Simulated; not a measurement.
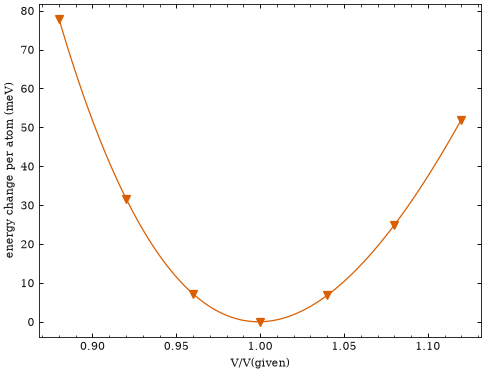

The picture above shows the energy change per atom against V/V(given).

Computed with an electronic-structure code: plane-wave DFT, scalar-relativistic PAW made under PBE with cores redone for the functional, no dispersion; the given relaxed cell is scaled uniformly, energy at zero smearing counts from the unscaled cell, pressure at the given Fermi-Dirac smearing is positive in compression. Level: PBE, no spin polarisation.

For which of these solids was it computed?
A. Si, P6/mmm (No. 191), 14.8 Å³/atom
B. Ca, P6_3/mmc (No. 194), 42.3 Å³/atom
C. V, P6_3/mmc (No. 194), 13.9 Å³/atom

A, Si: energy change per atom from 0.00 meV to 77.90 meV, V0 14.79 Å³/atom, B0 94.5 GPa. The others give: Ca, energy change per atom from 0.00 meV to 39.28 meV, V0 42.29 Å³/atom, B0 17.3 GPa; V, energy change per atom from 0 meV to 129 meV, V0 13.84 Å³/atom, B0 175 GPa.

Timing: 21 timed runs behind this (PBE equation of state; inputs of 3 to 4 atoms) took 5 to 17 s of wall time each (median 11 s), on one thread of Intel Xeon Platinum 8259CL (Skylake/Cascade Lake). The hosts were shared with other jobs. The program was a development build.
